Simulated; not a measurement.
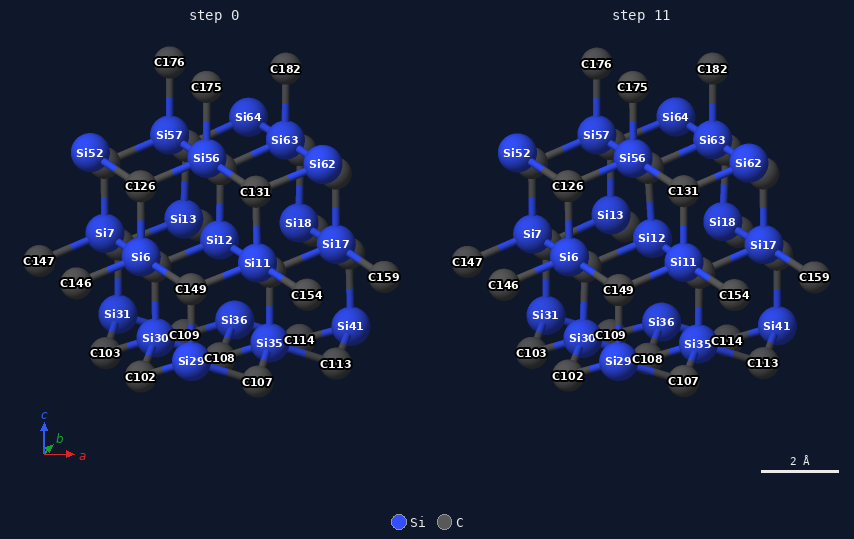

The structure of a defect cell of composition Si₉₆C₉₅ before (left) and after (right) a relaxation, at one scale.

A ball-and-stick model of the atoms within 5.0 Å of the atom that moves most (axes of the cell of the calculation (origin shifted)), seen slightly off an axis.

Computed with DFT, PBEsol, PAW, plane waves. Settings: plane-wave cutoff 420 eV; k-point mesh 1 × 1 × 1; mesh shifted by (0.25, 0.25, 0.25); collinear spin; atoms relaxed in a fixed cell; force threshold 0.03 eV/Å; at most 80 steps.

### Describe what moved and what it gained.

A Si atom moves most: 0.16 Å roughly along [3 1 1]. By element the largest moves are Si 0.16 Å, C 0.11 Å. The cell doesn't change. Among the contacts that change: C–Si 1.866 → 1.933 Å, C–Si 1.950 → 1.888 Å, C–Si 1.845 → 1.899 Å, C–Si 1.832 → 1.880 Å. Among the angles between lasting bonds that change: C–Si–C 111.5° → 105.0°, Si–C–Si 110.3° → 105.5°, Si–C–Si 110.6° → 105.8°. Over 9 accepted moves (11 points after the start) the energy falls by 3.152 eV per cell of the calculation. The largest force component goes from 1.9 to 0.02 eV/Å. The line search rejected the trial step at point 3 of the run, counted from 0. 1 step only repeated the SCF at the same geometry. The run took 51 s on 1 × NVIDIA GB300 Max-Q with 32 threads of Arm Neoverse-V2, peak memory 2.6 GiB.
